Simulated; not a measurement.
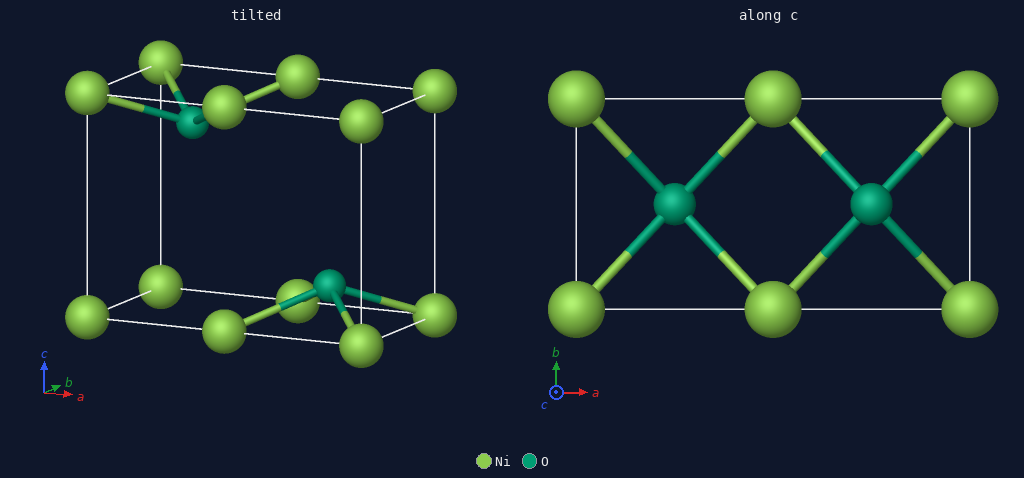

Drawn in the ball-and-stick manner and seen slightly off an axis and along the c axis. Thin lines show the conventional unit cell, with boundary atoms drawn in all their periodic places. Cell: a = 4.94 Å, b = 2.64 Å, c = 3.69 Å, α = 90.00°, β = 90.00°, γ = 90.00°.

The cell started as a random cell made by a generator, so it need not be a real form of the compound. Earlier steps of the study may have refined or changed the cell and positions. It was run through an electronic-structure code as a DFT input.

### What structure is drawn here?

Chemical formula NiO. It takes space group Pmma (No. 51) on a primitive orthorhombic lattice. In the cell are 2 Ni, 2 O, which makes 2 formula units. Each Ni atom is coordinated by four O in a square planar arrangement at about 1.9 Å. Each O atom is coordinated by four Ni at about 1.9 Å. Not all metal-metal contacts are counted. The bonds build NiO layers parallel to (001).

Method used: DFT PBE, scalar-relativistic, plane waves, PAW. It ran with a cutoff energy of 420 eV, k-point mesh 10×18×14, Gaussian smearing of 0.1 eV, no spin polarisation (a spin-restricted run, not always the ground state).

### Metal or not?

A metal: bands cross the Fermi level.

### What are the atomic charges by Bader's partition?

Ni +0.96 e; O -0.96 e.

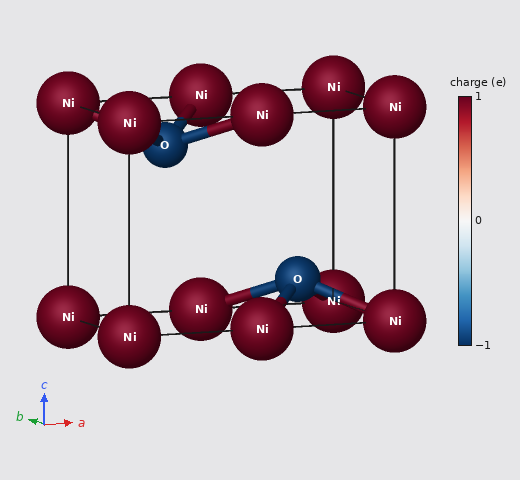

The atoms coloured by those charges. The run's cell of 4 atoms is drawn.

### Has the structure come to rest?

Yes. All forces vanish to within 0.01 eV/Å. The pressure is 0.0 GPa, close to zero.

Run time: the PBE single point behind this (4 atoms in its input) took 1.9 min on one thread of Intel Xeon at 2.7 GHz, with a peak memory of 1 GiB. Launch command: `dft run input.yaml --threads 1 --pin off --max-ram 2560MiB --backend cpu --events-out ev --progress --plain --runs-dir out`. The host was shared with other jobs. The program was a development build.
